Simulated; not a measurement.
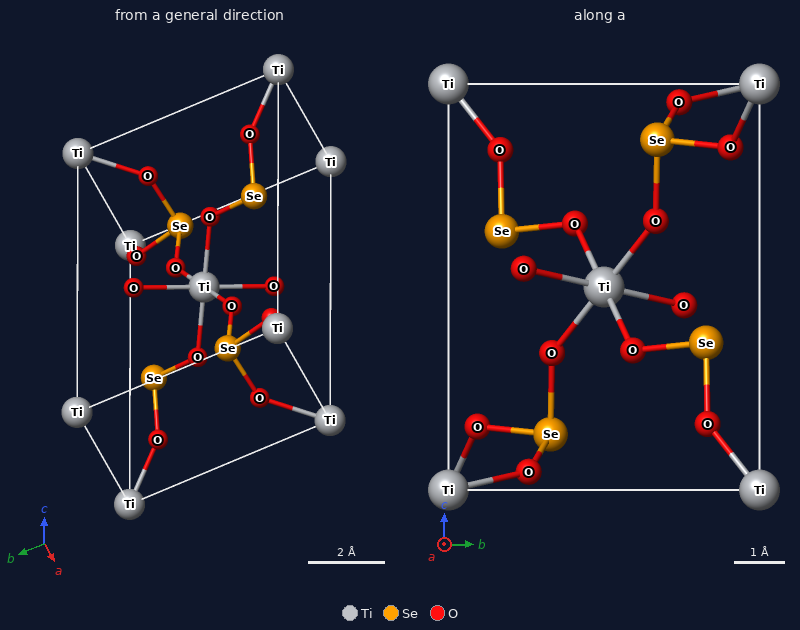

Ball-and-stick representation of a periodic structure, projected from a general direction and along the a axis. The edges of the conventional unit cell are marked.

The cell measures a = 4.74 Å, b = 6.75 Å, c = 8.26 Å, α = 89.80°, β = 89.43°, γ = 69.47°.

A stick is drawn for O–Se up to 2.16 Å, O–Ti up to 2.47 Å (cut-off distances).

Q: Which formula follows from counting the atoms?

A: TiSe2O6. The cell holds 2 Ti, 4 Se, 12 O, counting shared atoms by their share.

Q: Name the space group.

A: P-1 (No. 2).

The initial geometry was a structure as deposited in the Crystallography Open Database. The cell was then strained or its atoms displaced on purpose. It was the input of a calculation with the program.

At this level of theory the cell isn't at rest (compressed, at 4 GPa), so its distances can differ from those at equilibrium, the more so the softer the solid.

Cost: a run of the calculation behind this (18 atoms in its input) took 66 s (wall time) on one thread of Arm Neoverse V2, with a peak memory of 0.87 GiB. The host was shared, so the time is rough. The program was a development build.
